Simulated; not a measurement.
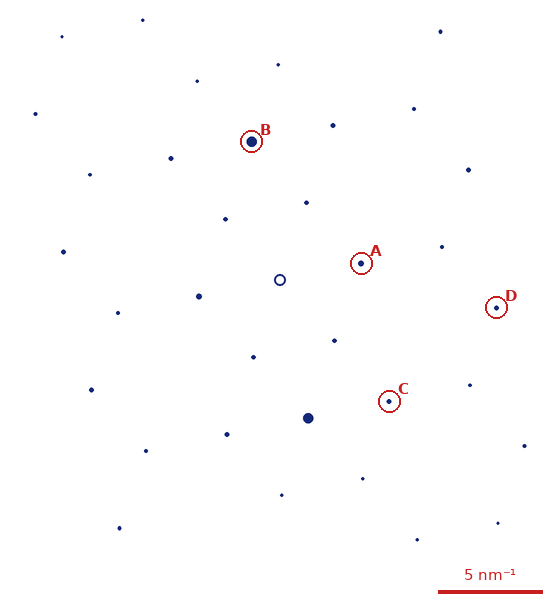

Kinematic zone-axis pattern, calculated for 80 keV electrons with B = 1 Å². The zone axis points towards the electron source and the pattern is seen from the source side.

Crystal: Cu₄O₃, space group R-3m (No. 166), a = 2.94 Å, c = 28.16 Å (hexagonal axes). Structure: the geometry relaxed with DFT PBE, scalar-relativistic, plane waves, PAW; the starting structure was generated, so it need not be a known form of this composition.

Spot A is indexed -1 0 2 and spot B 1 -2 0.

### Index the other marked spots.

C = A − B = -2 2 2 (d = 1.270 Å). D = (5/2)A − (1/2)B = -3 1 5 (d = 0.950 Å).

### Give [uvw].

The cross product of A and B is parallel to [211]; every spot obeys hu + kv + lw = 0.

Cost: the PBE cell relaxation behind this (7 atoms in its input) took 25 min of wall time on one thread (processor not recorded). The program was a development build.
